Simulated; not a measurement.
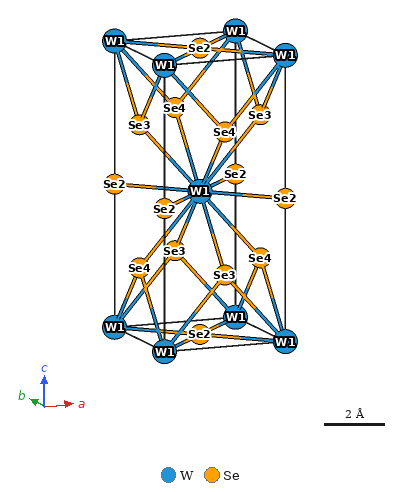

Figure 1. The input geometry (ball-and-stick view of the cell 2 times as large as that of the calculation, set on its symmetry axes, seen slightly off an axis; atoms are numbered from 1 in the order of the input).

Single-point calculation of WSe3

- system: WSe3 (I4/mmm, 4 atoms in the cell)
- method: DFT PBE, scalar-relativistic, plane waves, PAW, no spin polarisation

The structure was built on a prototype by a generator; it need not be a known phase. It belongs to a series of runs on one base structure; here: TiAl3 (D0_22) type (I4/mmm, No. 139). Figures and captions count atoms from 1; the log counts them from 0 in places.

### The input
```yaml
crystal:
  lattice:
    - [-2.1972907733, 2.1972907733, 4.9082339352]
    - [2.1972907733, -2.1972907733, 4.9082339352]
    - [2.1972907733, 2.1972907733, -4.9082339352]
  atoms:
    - { symbol: W, position: [0.0, 0.0, 0.0] }
    - { symbol: Se, position: [0.5, 0.5, 0.0] }
    - { symbol: Se, position: [0.25, 0.75, 0.5] }
    - { symbol: Se, position: [0.75, 0.25, 0.5] }
basis:
  ecutwfc: 420
kpoints:
  mp_grid: { grid: [6, 6, 6] }
hamiltonian:
  xc: pbe
scf:
  occupations: { method: gaussian, width: 0.1 }
  lower_state_search: "off"
output:
  forces: true
  stress: true
  eigenvalues: true
```

Run on 1 thread of Intel Xeon @ 2.50GHz (Skylake/Cascade Lake), 189 GiB of memory available, shared host.

Command:
```bash
dft run input.yaml --threads 1 --pin off --max-ram 2560MiB --backend cpu --events-out ev --progress --plain --runs-dir out
```

### The program's output
```
Engine: dft, x86_64-unknown-linux-gnu
Pseudopotentials: kind: paw
Pseudopotential: W, paw, valence charge 14, recommended cutoff 420 eV (normal), W.paw
Pseudopotential: Se, paw, valence charge 16, recommended cutoff 420 eV (normal), Se.paw
Functional definition: PBE
  parameter kappa = 0.804
  parameter beta = 0.06672455060314922
  exchange = pbe_x(kappa = kappa, mu = beta*pi^2/3)
  correlation = pbe_c(beta = beta)
Crystal: 4 atoms, lattice volume = 94.790 Å³
Basis set: ecut = 420 eV, 1865 PW (Γ), exchange–correlation on 80×80×80 points (8 copies of the dense FFT grid, shifted against one another)
Bands: 38, of which v1, the nominal top of the filled ones, is band 31 counted from 1 (30 counted from 0)
Symmetry: 16 space group operations
Space group: I4/mmm (ITA 139), of the structure as read, at distance tolerance 4.6e-5 Å
k-points: 30 of 216
Non-local potential: W, projectors of the file, l = 0: 3, l = 1: 2, l = 2: 2, l = 3: 1
Non-local potential: Se, projectors of the file, l = 0: 2, l = 1: 2, l = 2: 3, l = 3: 1
PAW form: soft (Blöchl's): semilocal exchange-correlation on the pseudo side does not see the compensation charge
PAW one-centre angular grid: W, 590 points (default); XC on 64 Gauss nodes
PAW one-centre angular grid: Se, 590 points (default); XC on 64 Gauss nodes
Initial density: superposition of atomic densities (neutral atoms: chi_scale 0, normalization atom), corrected by the library's trained network
Initial wavefunctions: pseudopotential atomic-orbital guess
Functional: x = pbe(κ = 0.804, μ = 0.2195149727645171), c = pbe(β = 0.06672455060314922)
SCF iter   1: F=—  HF=-26786.910483 eV  |F-HF|=—  |Δ(HF+E_count)|=         —  Δρ=9.16e-3  dr2=1.41e-1  ethr=1.77e-3  ⟨swp⟩=5.8  Hψ=4235  notcnv=0
preconditioner: auto → Kerker (q_TF=auto, 2.542 Å⁻¹)  [metal: Δε(μ)=0.039 eV  Ē_g=6.946 eV  σ=0.100 eV  W_gap=0.22  n_scr=30 (ndim 8)  ℏωp=18.7 eV  f_vac=0.000  D(μ)=4.58/eV (n_scr^D=36)]
SCF iter   2: F=—  HF=-26786.899721 eV  |F-HF|=—  |Δ(HF+E_count)|=   1.08e-2  Δρ=3.65e-3  dr2=3.14e-2  ethr=2.27e-4  ⟨swp⟩=1.0  Hψ=1380  notcnv=0
SCF iter   3: F=—  HF=-26786.897601 eV  |F-HF|=—  |Δ(HF+E_count)|=   2.12e-3  Δρ=8.38e-4  dr2=1.60e-3  ethr=5.07e-5  ⟨swp⟩=1.0  Hψ=1110  notcnv=0
SCF iter   4: F=—  HF=-26786.897498 eV  |F-HF|=—  |Δ(HF+E_count)|=   1.03e-4  Δρ=2.36e-4  dr2=8.83e-5  ethr=2.58e-6  ⟨swp⟩=2.6  Hψ=1719  notcnv=0
SCF iter   5: F=—  HF=-26786.897481 eV  |F-HF|=—  |Δ(HF+E_count)|=   1.78e-5  Δρ=1.42e-4  dr2=3.28e-5  ethr=1.42e-7  ⟨swp⟩=2.0  Hψ=1911  notcnv=0
SCF iter   6: F=—  HF=-26786.897477 eV  |F-HF|=—  |Δ(HF+E_count)|=   3.44e-6  Δρ=4.70e-5  dr2=3.38e-6  ethr=5.29e-8  ⟨swp⟩=2.2  Hψ=2032  notcnv=0
SCF iter   7: F=—  HF=-26786.897478 eV  |F-HF|=—  |Δ(HF+E_count)|=   6.38e-7  Δρ=1.38e-5  dr2=2.58e-7  ethr=5.45e-9  ⟨swp⟩=2.0  Hψ=1700  notcnv=0
SCF iter   8: F=-26786.897478 eV  HF=-26786.897478 eV  |F-HF|=4.93e-9  |Δ(HF+E_count)|=   4.49e-9  Δρ=5.05e-6  dr2=2.36e-8  ethr=1.61e-10  ⟨swp⟩=7.8  Hψ=4533  notcnv=0
SCF 1 converged in 8 iterations: F = -26786.897478 eV  dr2 = 2.36e-8
  greatest PAW one-centre occupation: 1.000 electrons in one spin orbital (limit 2), on the Se atom at site 3 (counted from 0), in its partial waves of l = 2
SCF converged after 8 iterations
Free energy (F): -26786.897478 eV
Harris-Foulkes:  -26786.897478 eV  (|F-HF|=4.93e-9)
Internal energy: -26786.870967 eV  (E = F + TS)
E sigma→0 (E₀):  -26786.884222 eV
Entropy (-TS):   -0.026511 eV (-6.628 meV/atom)
Fermi energy:    10.357271 eV
--- Per-component energies (eV) ---
  E_band       = -1316.549167
  E_kinetic    = 783.710701
  E_local      = -7587.899883  (includes V_loc(G=0)·N_el)
  E_nonlocal   = -1778.874533
  E_hartree    = 3630.182735
  E_xc         = -568.131633
  E_vxc        = -518.257905  (∫ρ·V_xc dr)
  E_paw        = -14299.994903  (= ΣΔE_a)
  E_vpaw       = 524.406018  (= ΣTr[D̂ρ^β])
  E_aug_tail   = -0.001828  (compensation charges beyond the density's cutoff)
  E_ewald      = -6965.861623
  E_smearing   = -0.026511  (= −TS)
  E_closure    = -0.000000  (closes the sum)
  Σ components = -26786.897478   (vs F -26786.897478, Δ=0.00e0)
--- Forces (eV/Å), atoms counted from 1 ---
  atom   1  W     -0.00000000     0.00000000    -0.00000000
  atom   2  Se    -0.00000000     0.00000000    -0.00000000
  atom   3  Se     0.00000000     0.00000000     0.00000000
  atom   4  Se    -0.00000000     0.00000000     0.00000000
  max |Σ_I F_I| component: 1.73e-17 eV/Å
--- Stress (GPa, compression-positive) ---
      -14.115832       0.000000      -0.000000
        0.000000     -14.115832       0.000000
       -0.000000      -0.000000     -19.942752
  P = ⅓ Tr σ = -16.0581 GPa (-160.581 kbar)
--- Band table (eV; the first three rows and the last of 30) ---
  k-point 0: bands = ["-64.5744", "-38.1208", "-38.1173", "-38.1135", "-38.1090", "-38.0994", "-38.0994", "-38.0976", "-38.0976", "-38.0958", "-38.0916", "-37.7055", "-37.7051", "-37.6481", "-37.6481", "-37.6289", "-28.8227", "-28.6421", "-28.6421", "-4.3566", "-1.7399", "-1.2577", "5.3749", "6.1290", "6.1290", "7.3509", "7.9430", "7.9430", "9.7760", "9.8699", "10.3574", "10.3647", "10.9556", "10.9556", "11.0112", "11.0112", "11.7597", "15.5026"]
  k-point 1: bands = ["-64.5743", "-38.1194", "-38.1168", "-38.1139", "-38.1105", "-38.0994", "-38.0989", "-38.0981", "-38.0975", "-38.0952", "-38.0921", "-37.7055", "-37.7051", "-37.6481", "-37.6481", "-37.6289", "-28.8225", "-28.6429", "-28.6429", "-4.0621", "-1.7397", "-1.6415", "5.2447", "6.1617", "6.4061", "6.7095", "7.1712", "8.4823", "9.1730", "9.9688", "10.0830", "10.9008", "10.9356", "11.0114", "11.4794", "11.7470", "12.3991", "15.7829"]
  k-point 2: bands = ["-64.5743", "-38.1167", "-38.1158", "-38.1148", "-38.1137", "-38.0995", "-38.0990", "-38.0979", "-38.0975", "-38.0939", "-38.0928", "-37.7055", "-37.7051", "-37.6481", "-37.6481", "-37.6289", "-28.8223", "-28.6445", "-28.6445", "-3.3013", "-2.2521", "-1.9136", "4.8720", "5.6888", "5.9530", "6.5587", "6.6235", "9.3510", "9.6860", "10.2144", "10.3153", "10.6664", "10.9744", "11.0873", "11.7738", "11.9680", "12.3295", "16.4437"]
  k-point 29: bands = ["-64.5744", "-38.1208", "-38.1173", "-38.1134", "-38.1090", "-38.0994", "-38.0994", "-38.0976", "-38.0976", "-38.0958", "-38.0916", "-37.7055", "-37.7051", "-37.6481", "-37.6481", "-37.6289", "-28.8229", "-28.6422", "-28.6422", "-3.7809", "-2.6833", "-1.3155", "5.9093", "5.9093", "6.1477", "8.9045", "9.2057", "9.2057", "9.2292", "9.3709", "9.4269", "9.4269", "9.9167", "9.9564", "11.4256", "11.4256", "12.1613", "16.7563"]
```

### Summary

| quantity | value |
| --- | --- |
| outcome | converged |
| space group (tolerance 0.01 Å) | I4/mmm (139) |
| electrons treated | 62 |
| free energy | −26786.8975 eV |
| Fermi energy | 10.357 eV |
| gap on the k-point mesh | none (metallic) |
| pressure | −16.06 GPa |
| largest force (length of the vector) | under 0.001 eV/Å |
| wall time | 21 s (CPU time 12 s; the host was busy) |
| peak memory | 0.43 GiB |

### Remarks

Spin–orbit coupling is left out, which matters for W. The cell is under a tension of 16.1 GPa at this level, so it is not at its volume of zero pressure.
